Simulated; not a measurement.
# Single-point calculation, with input and output: BiTe (part 2 of 2)

The same run, continued: BiTe (4 atoms in the cell); DFT, PBE, paw_fr, spin-orbit coupling; cutoff 420 eV, 5×5×4 k-mesh, Gaussian smearing of 0.05 eV. The structure was built on a prototype by a generator; it need not be a known phase. The settings are looser than a standard set-up, so the numbers are not reference values.

Geometry of the input (Å; fractional positions):
```
4.1949  0.0000  0.0000
-2.0975  3.6329  0.0000
0.0000  0.0000  8.7123
Bi 0.3333  0.6667  0.2500
Bi 0.6667  0.3333  0.7500
Te 0.0000  0.0000  0.0000
Te 0.0000  0.0000  0.5000
```

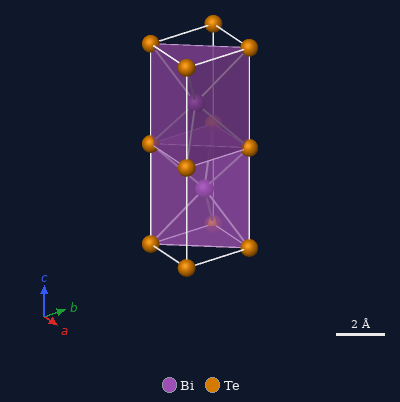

*The structure (polyhedral view of the cell of the calculation, seen slightly off an axis; polyhedra are completed across the faces of the cell). An atom can appear more than once, as a periodic image.*

Output, continued
```
  k-point 14: bands = ["-27.9216", "-27.9216", "-27.9215", "-27.9215", "-27.8837", "-27.8837", "-27.8837", "-27.8837", "-26.4594", "-26.4594", "-26.4593", "-26.4593", "-26.4435", "-26.4435", "-26.4434", "-26.4434", "-26.4100", "-26.4100", "-26.4099", "-26.4099", "-14.6508", "-14.6508", "-14.6494", "-14.6494", "-14.6397", "-14.6397", "-14.6386", "-14.6386", "-11.6672", "-11.6672", "-11.6653", "-11.6653", "-11.6623", "-11.6623", "-11.6618", "-11.6618", "-11.6475", "-11.6475", "-11.6439", "-11.6439", "-1.2437", "-1.2437", "-1.2338", "-1.2338", "-0.4080", "-0.4080", "-0.4042", "-0.4042", "5.2451", "5.2451", "5.3157", "5.3157", "5.8331", "5.8331", "6.2173", "6.2173", "7.3594", "7.3594", "7.8365", "7.8365", "8.9141", "8.9141", "9.3743", "9.3743", "11.5199", "11.5199", "12.3199", "12.3199", "13.2253", "13.2253", "13.4769", "13.4769", "15.3242", "15.3242", "15.5014", "15.5014"]
```

File rho_z.tsv
```
# z_ang	rho[e/angstrom^3]	m_x[e/angstrom^3]	m_y[e/angstrom^3]	m_z[e/angstrom^3]	m_norm[e/angstrom^3]
# format = dft-planar-average/11
# lattice	4.194935747	0.000000000	0.000000000
# lattice	-2.097467873	3.632920924	0.000000000
# lattice	0.000000000	0.000000000	8.712295834
# sites	4
# site	83	0.000000000	2.421947283	2.178073958
# site	83	2.097467873	1.210973641	6.534221875
# site	52	0.000000000	0.000000000	0.000000000
# site	52	0.000000000	0.000000000	4.356147917
0.000000	9.989373e-1	0.000000e0	0.000000e0	0.000000e0	0.000000e0
0.145205	9.268221e-1	0.000000e0	0.000000e0	0.000000e0	0.000000e0
0.290410	7.424532e-1	0.000000e0	0.000000e0	0.000000e0	0.000000e0
0.435615	5.223271e-1	0.000000e0	0.000000e0	0.000000e0	0.000000e0
0.580820	3.430961e-1	0.000000e0	0.000000e0	0.000000e0	0.000000e0
0.726025	2.398233e-1	0.000000e0	0.000000e0	0.000000e0	0.000000e0
0.871230	1.957480e-1	0.000000e0	0.000000e0	0.000000e0	0.000000e0
1.016435	1.791771e-1	0.000000e0	0.000000e0	0.000000e0	0.000000e0
1.161639	1.813313e-1	0.000000e0	0.000000e0	0.000000e0	0.000000e0
1.306844	2.072493e-1	0.000000e0	0.000000e0	0.000000e0	0.000000e0
1.452049	2.738852e-1	0.000000e0	0.000000e0	0.000000e0	0.000000e0
1.597254	3.874860e-1	0.000000e0	0.000000e0	0.000000e0	0.000000e0
1.742459	5.238816e-1	0.000000e0	0.000000e0	0.000000e0	0.000000e0
1.887664	6.513603e-1	0.000000e0	0.000000e0	0.000000e0	0.000000e0
2.032869	7.423209e-1	0.000000e0	0.000000e0	0.000000e0	0.000000e0
2.178074	7.758796e-1	0.000000e0	0.000000e0	0.000000e0	0.000000e0
2.323279	7.423209e-1	0.000000e0	0.000000e0	0.000000e0	0.000000e0
2.468484	6.513603e-1	0.000000e0	0.000000e0	0.000000e0	0.000000e0
2.613689	5.238816e-1	0.000000e0	0.000000e0	0.000000e0	0.000000e0
2.758894	3.874860e-1	0.000000e0	0.000000e0	0.000000e0	0.000000e0
2.904099	2.738852e-1	0.000000e0	0.000000e0	0.000000e0	0.000000e0
3.049304	2.072493e-1	0.000000e0	0.000000e0	0.000000e0	0.000000e0
3.194508	1.813313e-1	0.000000e0	0.000000e0	0.000000e0	0.000000e0
3.339713	1.791771e-1	0.000000e0	0.000000e0	0.000000e0	0.000000e0
3.484918	1.957480e-1	0.000000e0	0.000000e0	0.000000e0	0.000000e0
3.630123	2.398233e-1	0.000000e0	0.000000e0	0.000000e0	0.000000e0
3.775328	3.430961e-1	0.000000e0	0.000000e0	0.000000e0	0.000000e0
3.920533	5.223271e-1	0.000000e0	0.000000e0	0.000000e0	0.000000e0
4.065738	7.424532e-1	0.000000e0	0.000000e0	0.000000e0	0.000000e0
4.210943	9.268221e-1	0.000000e0	0.000000e0	0.000000e0	0.000000e0
4.356148	9.989373e-1	0.000000e0	0.000000e0	0.000000e0	0.000000e0
4.501353	9.268221e-1	0.000000e0	0.000000e0	0.000000e0	0.000000e0
4.646558	7.424532e-1	0.000000e0	0.000000e0	0.000000e0	0.000000e0
4.791763	5.223271e-1	0.000000e0	0.000000e0	0.000000e0	0.000000e0
4.936968	3.430961e-1	0.000000e0	0.000000e0	0.000000e0	0.000000e0
5.082173	2.398233e-1	0.000000e0	0.000000e0	0.000000e0	0.000000e0
5.227378	1.957480e-1	0.000000e0	0.000000e0	0.000000e0	0.000000e0
5.372582	1.791771e-1	0.000000e0	0.000000e0	0.000000e0	0.000000e0
5.517787	1.813313e-1	0.000000e0	0.000000e0	0.000000e0	0.000000e0
5.662992	2.072493e-1	0.000000e0	0.000000e0	0.000000e0	0.000000e0
5.808197	2.738852e-1	0.000000e0	0.000000e0	0.000000e0	0.000000e0
5.953402	3.874860e-1	0.000000e0	0.000000e0	0.000000e0	0.000000e0
6.098607	5.238816e-1	0.000000e0	0.000000e0	0.000000e0	0.000000e0
6.243812	6.513603e-1	0.000000e0	0.000000e0	0.000000e0	0.000000e0
6.389017	7.423209e-1	0.000000e0	0.000000e0	0.000000e0	0.000000e0
6.534222	7.758796e-1	0.000000e0	0.000000e0	0.000000e0	0.000000e0
6.679427	7.423209e-1	0.000000e0	0.000000e0	0.000000e0	0.000000e0
6.824632	6.513603e-1	0.000000e0	0.000000e0	0.000000e0	0.000000e0
6.969837	5.238816e-1	0.000000e0	0.000000e0	0.000000e0	0.000000e0
7.115042	3.874860e-1	0.000000e0	0.000000e0	0.000000e0	0.000000e0
7.260247	2.738852e-1	0.000000e0	0.000000e0	0.000000e0	0.000000e0
7.405451	2.072493e-1	0.000000e0	0.000000e0	0.000000e0	0.000000e0
7.550656	1.813313e-1	0.000000e0	0.000000e0	0.000000e0	0.000000e0
7.695861	1.791771e-1	0.000000e0	0.000000e0	0.000000e0	0.000000e0
7.841066	1.957480e-1	0.000000e0	0.000000e0	0.000000e0	0.000000e0
7.986271	2.398233e-1	0.000000e0	0.000000e0	0.000000e0	0.000000e0
8.131476	3.430961e-1	0.000000e0	0.000000e0	0.000000e0	0.000000e0
8.276681	5.223271e-1	0.000000e0	0.000000e0	0.000000e0	0.000000e0
8.421886	7.424532e-1	0.000000e0	0.000000e0	0.000000e0	0.000000e0
8.567091	9.268221e-1	0.000000e0	0.000000e0	0.000000e0	0.000000e0
```

File v_z.tsv
```
# z_ang	v_es[eV]	v_tot[eV]	b_x[eV]	b_y[eV]	b_z[eV]
# format = dft-planar-average/11
# xc	pbe
# density_cutoff_ev	1680
# datasets	Bi=:simpson_from_first_knot:soft	Te=:simpson_from_first_knot:soft
# lattice	4.194935747	0.000000000	0.000000000
# lattice	-2.097467873	3.632920924	0.000000000
# lattice	0.000000000	0.000000000	8.712295834
# sites	4
# site	83	0.000000000	2.421947283	2.178073958
# site	83	2.097467873	1.210973641	6.534221875
# site	52	0.000000000	0.000000000	0.000000000
# site	52	0.000000000	0.000000000	4.356147917
0.000000	1.101898e1	8.147170e-1	0.000000e0	0.000000e0	0.000000e0
0.145205	1.060798e1	4.566732e-1	0.000000e0	0.000000e0	0.000000e0
0.290410	9.603916e0	-3.773502e-1	0.000000e0	0.000000e0	0.000000e0
0.435615	8.539997e0	-1.161292e0	0.000000e0	0.000000e0	0.000000e0
0.580820	7.914209e0	-1.438922e0	0.000000e0	0.000000e0	0.000000e0
0.726025	7.973436e0	-1.054753e0	0.000000e0	0.000000e0	0.000000e0
0.871230	8.585819e0	-2.086903e-1	0.000000e0	0.000000e0	0.000000e0
1.016435	9.211759e0	5.448843e-1	0.000000e0	0.000000e0	0.000000e0
1.161639	9.198412e0	5.210778e-1	0.000000e0	0.000000e0	0.000000e0
1.306844	8.368622e0	-4.780188e-1	0.000000e0	0.000000e0	0.000000e0
1.452049	6.728066e0	-2.426917e0	0.000000e0	0.000000e0	0.000000e0
1.597254	4.378513e0	-5.127055e0	0.000000e0	0.000000e0	0.000000e0
1.742459	1.837358e0	-7.976832e0	0.000000e0	0.000000e0	0.000000e0
1.887664	-3.106138e-1	-1.037121e1	0.000000e0	0.000000e0	0.000000e0
2.032869	-1.682516e0	-1.191606e1	0.000000e0	0.000000e0	0.000000e0
2.178074	-2.147053e0	-1.244829e1	0.000000e0	0.000000e0	0.000000e0
2.323279	-1.682516e0	-1.191606e1	0.000000e0	0.000000e0	0.000000e0
2.468484	-3.106138e-1	-1.037121e1	0.000000e0	0.000000e0	0.000000e0
2.613689	1.837358e0	-7.976832e0	0.000000e0	0.000000e0	0.000000e0
2.758894	4.378513e0	-5.127055e0	0.000000e0	0.000000e0	0.000000e0
2.904099	6.728066e0	-2.426917e0	0.000000e0	0.000000e0	0.000000e0
3.049304	8.368622e0	-4.780188e-1	0.000000e0	0.000000e0	0.000000e0
3.194508	9.198412e0	5.210778e-1	0.000000e0	0.000000e0	0.000000e0
3.339713	9.211759e0	5.448843e-1	0.000000e0	0.000000e0	0.000000e0
3.484918	8.585819e0	-2.086903e-1	0.000000e0	0.000000e0	0.000000e0
3.630123	7.973436e0	-1.054753e0	0.000000e0	0.000000e0	0.000000e0
3.775328	7.914209e0	-1.438922e0	0.000000e0	0.000000e0	0.000000e0
3.920533	8.539997e0	-1.161292e0	0.000000e0	0.000000e0	0.000000e0
4.065738	9.603916e0	-3.773502e-1	0.000000e0	0.000000e0	0.000000e0
4.210943	1.060798e1	4.566732e-1	0.000000e0	0.000000e0	0.000000e0
4.356148	1.101898e1	8.147170e-1	0.000000e0	0.000000e0	0.000000e0
4.501353	1.060798e1	4.566732e-1	0.000000e0	0.000000e0	0.000000e0
4.646558	9.603916e0	-3.773502e-1	0.000000e0	0.000000e0	0.000000e0
4.791763	8.539997e0	-1.161292e0	0.000000e0	0.000000e0	0.000000e0
4.936968	7.914209e0	-1.438922e0	0.000000e0	0.000000e0	0.000000e0
5.082173	7.973436e0	-1.054753e0	0.000000e0	0.000000e0	0.000000e0
5.227378	8.585819e0	-2.086903e-1	0.000000e0	0.000000e0	0.000000e0
5.372582	9.211759e0	5.448843e-1	0.000000e0	0.000000e0	0.000000e0
5.517787	9.198412e0	5.210778e-1	0.000000e0	0.000000e0	0.000000e0
5.662992	8.368622e0	-4.780188e-1	0.000000e0	0.000000e0	0.000000e0
5.808197	6.728066e0	-2.426917e0	0.000000e0	0.000000e0	0.000000e0
5.953402	4.378513e0	-5.127055e0	0.000000e0	0.000000e0	0.000000e0
6.098607	1.837358e0	-7.976832e0	0.000000e0	0.000000e0	0.000000e0
6.243812	-3.106138e-1	-1.037121e1	0.000000e0	0.000000e0	0.000000e0
6.389017	-1.682516e0	-1.191606e1	0.000000e0	0.000000e0	0.000000e0
6.534222	-2.147053e0	-1.244829e1	0.000000e0	0.000000e0	0.000000e0
6.679427	-1.682516e0	-1.191606e1	0.000000e0	0.000000e0	0.000000e0
6.824632	-3.106138e-1	-1.037121e1	0.000000e0	0.000000e0	0.000000e0
6.969837	1.837358e0	-7.976832e0	0.000000e0	0.000000e0	0.000000e0
7.115042	4.378513e0	-5.127055e0	0.000000e0	0.000000e0	0.000000e0
7.260247	6.728066e0	-2.426917e0	0.000000e0	0.000000e0	0.000000e0
7.405451	8.368622e0	-4.780188e-1	0.000000e0	0.000000e0	0.000000e0
7.550656	9.198412e0	5.210778e-1	0.000000e0	0.000000e0	0.000000e0
7.695861	9.211759e0	5.448843e-1	0.000000e0	0.000000e0	0.000000e0
7.841066	8.585819e0	-2.086903e-1	0.000000e0	0.000000e0	0.000000e0
7.986271	7.973436e0	-1.054753e0	0.000000e0	0.000000e0	0.000000e0
8.131476	7.914209e0	-1.438922e0	0.000000e0	0.000000e0	0.000000e0
8.276681	8.539997e0	-1.161292e0	0.000000e0	0.000000e0	0.000000e0
8.421886	9.603916e0	-3.773502e-1	0.000000e0	0.000000e0	0.000000e0
8.567091	1.060798e1	4.566732e-1	0.000000e0	0.000000e0	0.000000e0
```

The run behind this (4 atoms in its input) took 57 s of wall time on 2 threads of Arm Neoverse V2, with a peak memory of 1.1 GiB. The command was `dft run input.yaml --threads 2 --pin off --max-ram 2662MiB --backend cpu --events-out ev --progress --plain --runs-dir out`. The host was shared, and the program was a development build.
